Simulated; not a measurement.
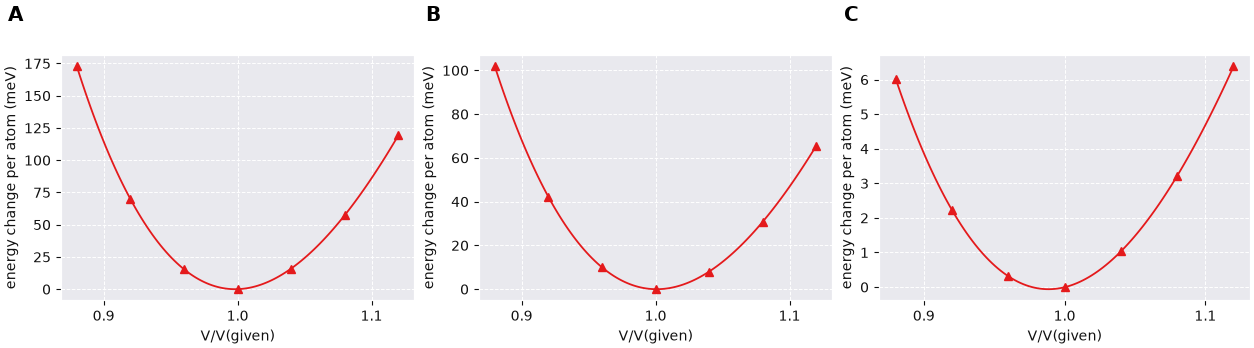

Each panel shows the energy change per atom against V/V(given) for one of these solids: Bi, Im-3m (No. 229), 30.1 Å³/atom; Li, Fd-3m (No. 227), 25.6 Å³/atom; Mn, P6/mmm (No. 191), 10.4 Å³/atom.

Computed with an electronic-structure code: plane-wave DFT, scalar-relativistic PAW made under PBE with cores redone for the functional, no dispersion; the given relaxed cell is scaled uniformly, energy at zero smearing counts from the unscaled cell, pressure at the given Fermi-Dirac smearing is positive in compression. Level: PBEsol, no spin polarisation.

Question: Match the panels to the solids.

Answer: A is Mn (energy change per atom from 0 meV to 173 meV, V0 10.38 Å³/atom, B0 304 GPa); B is Bi (energy change per atom from 0 meV to 102 meV, V0 30.12 Å³/atom, B0 59.7 GPa); C is Li (energy change per atom from 0.00 meV to 6.38 meV, V0 25.32 Å³/atom, B0 5.47 GPa).

For Mn, limits of the calculation: held non-magnetic: a magnetic state may lie lower.

Timing: 21 timed runs behind this (PBEsol equation of state) needed 0.33 to 3.6 s of wall time each (median 0.74 s), on 2 threads of Arm Neoverse V2 (where recorded). Some hosts were shared, and the program was a development build.
